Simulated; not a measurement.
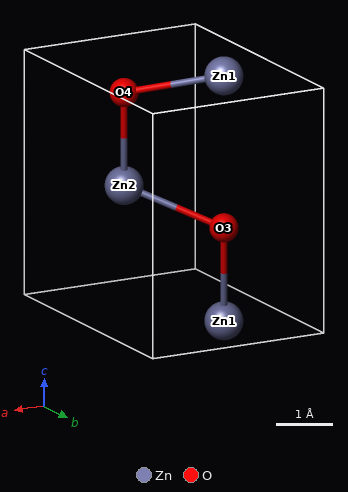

The input geometry of the first run (ball-and-stick view of the cell of the calculation, seen at an oblique angle; atoms are numbered from 1 in the order of the input). Near neighbours in the crystal (not all of them lie inside the picture): Zn has 4 O at 1.97 to 1.98 Å; O has 4 Zn at 1.97 to 1.98 Å.

# Two runs on ZnO

System: ZnO (4 atoms in the cell).
Method of the first run: independent-particle optics of PBE bands, plane waves, PAW, no spin polarisation.

The structure was built on a prototype by a generator. The geometry comes from this level: r2SCAN. Text and figures count atoms from 1; the logs count them from 0 in places.

### The input, the first run
```yaml
crystal:
  lattice:
    - [3.2353408641, 1.0e-10, 0.0]
    - [-1.6176704321, 2.8018873782, 0.0]
    - [0.0, 0.0, 5.2109518316]
  atoms:
    - { symbol: Zn, position: [0.3333333333, 0.6666666667, -0.0023477534] }
    - { symbol: Zn, position: [0.6666666667, 0.3333333333, 0.4976522466] }
    - { symbol: O, position: [0.3333333333, 0.6666666667, 0.3773477534] }
    - { symbol: O, position: [0.6666666667, 0.3333333333, 0.8773477534] }
kpoints:
  mp_grid: { grid: [12, 12, 4] }
hamiltonian:
  xc: pbe
scf:
  occupations: { method: fixed }
output:
  optics: { e_range: [0, 12], de: 0.05, sigma: 0.1, bands: auto }
```

Launched with:
```bash
dft run input.yaml --threads 4 --pin off --max-ram 3686MiB --backend cpu --events-out ev --progress --plain --runs-dir out
```

Hardware: 4 threads of Arm Neoverse N1, 98 GiB of memory available, shared host.

### Output, shortened to warnings, some set-up lines, iterations and results (the first run)
```
Basis set: ecut = 420 eV, 941 PW (Γ)
Symmetry: 12 space group operations
k-points: 57 of 576 (time reversal used)
Initial density: superposition of atomic densities (neutral atoms: chi_scale 0, normalization atom), corrected by the library's trained network
[...]
SCF iter   1: F=—  HF=-7773.654061 eV  |F-HF|=—  |Δ(HF+E_count)|=         —  Δρ=6.78e-4  dr2=6.56e-5  ethr=1.77e-3  ⟨swp⟩=5.2  Hψ=5021  notcnv=0  defer=110
SCF iter   2: F=—  HF=-7773.655172 eV  |F-HF|=—  |Δ(HF+E_count)|=   1.11e-3  Δρ=4.11e-4  dr2=2.70e-5  ethr=1.82e-7  ⟨swp⟩=2.9  Hψ=3337  notcnv=0  defer=112
SCF iter   3: F=—  HF=-7773.655253 eV  |F-HF|=—  |Δ(HF+E_count)|=   8.10e-5  Δρ=2.34e-4  dr2=1.12e-5  ethr=7.50e-8  ⟨swp⟩=2.0  Hψ=2172  notcnv=0  defer=37
SCF iter   4: F=—  HF=-7773.655288 eV  |F-HF|=—  |Δ(HF+E_count)|=   3.49e-5  Δρ=1.02e-4  dr2=2.32e-6  ethr=3.12e-8  ⟨swp⟩=2.0  Hψ=2145  notcnv=0  defer=2
SCF iter   5: F=—  HF=-7773.655296 eV  |F-HF|=—  |Δ(HF+E_count)|=   8.33e-6  Δρ=2.71e-5  dr2=2.28e-7  ethr=6.46e-9  ⟨swp⟩=2.0  Hψ=2177  notcnv=0
SCF iter   6: F=—  HF=-7773.655296 eV  |F-HF|=—  |Δ(HF+E_count)|=   4.36e-7  Δρ=1.29e-5  dr2=6.02e-8  ethr=6.34e-10  ⟨swp⟩=2.0  Hψ=2183  notcnv=0
SCF iter   7: F=—  HF=-7773.655296 eV  |F-HF|=—  |Δ(HF+E_count)|=   8.33e-8  Δρ=3.32e-6  dr2=3.85e-9  ethr=1.67e-10  ⟨swp⟩=2.0  Hψ=2245  notcnv=0
SCF iter   8: F=—  HF=-7773.655296 eV  |F-HF|=—  |Δ(HF+E_count)|=   4.38e-9  Δρ=8.40e-7  dr2=3.20e-10  ethr=1.07e-11  ⟨swp⟩=2.0  Hψ=2130  notcnv=0
SCF iter   9: F=-7773.655296 eV  HF=-7773.655296 eV  |F-HF|=1.46e-11  |Δ(HF+E_count)|=  2.75e-10  Δρ=1.33e-7  dr2=8.73e-12  ethr=1.00e-12  ⟨swp⟩=3.8  Hψ=5409  notcnv=0
SCF 1 converged in 9 iterations: F = -7773.655296 eV  dr2 = 8.73e-12
NSCF: frozen V_eff on 57 k-points
Optics k sum: 0 of 57 k-points
Optics k sum: 3 of 57 k-points
Optics k sum: 6 of 57 k-points
Optics k sum: 9 of 57 k-points
Optics k sum: 12 of 57 k-points
Optics k sum: 15 of 57 k-points
Optics k sum: 18 of 57 k-points
Optics k sum: 20 of 57 k-points
Optics k sum: 23 of 57 k-points
Optics k sum: 26 of 57 k-points
Optics k sum: 29 of 57 k-points
Optics k sum: 32 of 57 k-points
Optics k sum: 35 of 57 k-points
Optics k sum: 38 of 57 k-points
Optics k sum: 40 of 57 k-points
Optics k sum: 43 of 57 k-points
Optics k sum: 46 of 57 k-points
Optics k sum: 49 of 57 k-points
Optics k sum: 52 of 57 k-points
Optics k sum: 55 of 57 k-points
Optics k sum: 57 of 57 k-points
Optics k sum: 0 of 57 k-points
Optics k sum: 3 of 57 k-points
Optics k sum: 6 of 57 k-points
Optics k sum: 9 of 57 k-points
Optics k sum: 12 of 57 k-points
Optics k sum: 15 of 57 k-points
Optics k sum: 18 of 57 k-points
Optics k sum: 20 of 57 k-points
Optics k sum: 23 of 57 k-points
Optics k sum: 26 of 57 k-points
Optics k sum: 29 of 57 k-points
Optics k sum: 32 of 57 k-points
Optics k sum: 35 of 57 k-points
Optics k sum: 38 of 57 k-points
Optics k sum: 40 of 57 k-points
Optics k sum: 43 of 57 k-points
Optics k sum: 46 of 57 k-points
Optics k sum: 49 of 57 k-points
Optics k sum: 52 of 57 k-points
Optics k sum: 55 of 57 k-points
Optics k sum: 57 of 57 k-points
[...]
```

For the second run the input was changed thus:
```diff
-  xc: pbe
+  xc: r2scan
```

How does the second run compare with the first run?

The total energies belong to different methods, so their difference says nothing on which is more stable or more accurate. The gap on the mesh goes from 0.81 to 1.24 eV. The functional changes from PBE to r2SCAN. The SCF takes 11 iterations against 9. The default cutoff goes from 420 to 500 eV with the change. The plane waves at Γ go from 941 to 1165.

### Output, shortened to warnings, some set-up lines, iterations and results (the second run)
```
Basis set: ecut = 500 eV, 1165 PW (Γ), exchange–correlation on 96×96×160 points (64 copies of the dense FFT grid, shifted against one another)
Symmetry: 12 space group operations
k-points: 57 of 576 (time reversal used)
Initial density: superposition of atomic densities (neutral atoms: chi_scale 0, normalization atom), corrected by the library's trained network
[...]
SCF iter   1: F=—  HF=-7789.831959 eV  |F-HF|=—  |Δ(HF+E_count)|=         —  Δρ=2.03e-2  dr2=9.46e-2  dr2_τ=1.00e-1  ethr=1.77e-3  ⟨swp⟩=4.9  Hψ=4937  notcnv=0  defer=103
SCF iter   2: F=—  HF=-7789.856479 eV  |F-HF|=—  |Δ(HF+E_count)|=   2.45e-2  Δρ=4.96e-3  dr2=9.44e-3  dr2_τ=6.77e-4  ethr=2.63e-4  ⟨swp⟩=2.2  Hψ=2766  notcnv=0  defer=101
SCF iter   3: F=—  HF=-7789.853887 eV  |F-HF|=—  |Δ(HF+E_count)|=   2.59e-3  Δρ=4.77e-3  dr2=5.40e-3  dr2_τ=2.13e-4  ethr=2.62e-5  ⟨swp⟩=2.0  Hψ=2282  notcnv=0  defer=112
SCF iter   4: F=—  HF=-7789.852695 eV  |F-HF|=—  |Δ(HF+E_count)|=   1.19e-3  Δρ=5.56e-4  dr2=1.15e-4  dr2_τ=2.66e-5  ethr=1.50e-5  ⟨swp⟩=3.0  Hψ=2258  notcnv=0  defer=112
SCF iter   5: F=—  HF=-7789.852772 eV  |F-HF|=—  |Δ(HF+E_count)|=   7.69e-5  Δρ=2.94e-4  dr2=2.39e-5  dr2_τ=2.02e-6  ethr=3.20e-7  ⟨swp⟩=2.4  Hψ=2182  notcnv=0  defer=52
SCF iter   6: F=—  HF=-7789.852795 eV  |F-HF|=—  |Δ(HF+E_count)|=   2.36e-5  Δρ=4.45e-5  dr2=1.03e-6  dr2_τ=1.55e-8  ethr=6.64e-8  ⟨swp⟩=2.0  Hψ=2026  notcnv=0
SCF iter   7: F=—  HF=-7789.852795 eV  |F-HF|=—  |Δ(HF+E_count)|=   1.16e-7  Δρ=1.61e-5  dr2=1.05e-7  dr2_τ=6.78e-9  ethr=2.87e-9  ⟨swp⟩=2.0  Hψ=2170  notcnv=0
SCF iter   8: F=—  HF=-7789.852795 eV  |F-HF|=—  |Δ(HF+E_count)|=   2.40e-8  Δρ=1.01e-5  dr2=4.54e-8  dr2_τ=3.61e-9  ethr=2.92e-10  ⟨swp⟩=2.0  Hψ=2280  notcnv=0
SCF iter   9: F=—  HF=-7789.852795 eV  |F-HF|=—  |Δ(HF+E_count)|=   1.00e-8  Δρ=2.02e-6  dr2=1.74e-9  dr2_τ=7.52e-11  ethr=1.26e-10  ⟨swp⟩=2.3  Hψ=1790  notcnv=0
SCF iter  10: F=—  HF=-7789.852795 eV  |F-HF|=—  |Δ(HF+E_count)|=  3.31e-10  Δρ=7.66e-7  dr2=2.29e-10  dr2_τ=8.81e-12  ethr=4.84e-12  ⟨swp⟩=2.1  Hψ=2168  notcnv=0
SCF iter  11: F=-7789.852795 eV  HF=-7789.852795 eV  |F-HF|=0.00e0  |Δ(HF+E_count)|=  5.82e-11  Δρ=5.71e-8  dr2=1.47e-12  dr2_τ=5.06e-14  ethr=1.00e-12  ⟨swp⟩=2.3  Hψ=4688  …
SCF 1 converged in 11 iterations: F = -7789.852795 eV  dr2 = 1.47e-12
NSCF: frozen V_eff on 57 k-points
Optics k sum: 0 of 57 k-points
Optics k sum: 3 of 57 k-points
Optics k sum: 6 of 57 k-points
Optics k sum: 9 of 57 k-points
Optics k sum: 12 of 57 k-points
Optics k sum: 15 of 57 k-points
Optics k sum: 18 of 57 k-points
Optics k sum: 20 of 57 k-points
Optics k sum: 23 of 57 k-points
Optics k sum: 26 of 57 k-points
Optics k sum: 29 of 57 k-points
Optics k sum: 32 of 57 k-points
Optics k sum: 35 of 57 k-points
Optics k sum: 38 of 57 k-points
Optics k sum: 40 of 57 k-points
Optics k sum: 43 of 57 k-points
Optics k sum: 46 of 57 k-points
Optics k sum: 49 of 57 k-points
Optics k sum: 52 of 57 k-points
Optics k sum: 55 of 57 k-points
Optics k sum: 57 of 57 k-points
Optics k sum: 0 of 57 k-points
Optics k sum: 3 of 57 k-points
Optics k sum: 6 of 57 k-points
Optics k sum: 9 of 57 k-points
Optics k sum: 12 of 57 k-points
Optics k sum: 15 of 57 k-points
Optics k sum: 18 of 57 k-points
Optics k sum: 20 of 57 k-points
Optics k sum: 23 of 57 k-points
Optics k sum: 26 of 57 k-points
Optics k sum: 29 of 57 k-points
Optics k sum: 32 of 57 k-points
Optics k sum: 35 of 57 k-points
Optics k sum: 38 of 57 k-points
Optics k sum: 40 of 57 k-points
Optics k sum: 43 of 57 k-points
Optics k sum: 46 of 57 k-points
Optics k sum: 49 of 57 k-points
Optics k sum: 52 of 57 k-points
Optics k sum: 55 of 57 k-points
Optics k sum: 57 of 57 k-points
[...]
```

### The two runs side by side

| quantity | the first run | the second run |
| --- | --- | --- |
| outcome | converged | converged |
| free energy per atom (eV) | −1943.4138 | −1947.4632 |
| gap on the mesh (eV) | 0.81 | 1.24 |
| SCF iterations | 9 | 11 |
| irreducible k-points | 57 | 57 |
| plane waves at Γ | 941 | 1165 |
| wall time (shared host) | 2.2 min | 2.6 min |
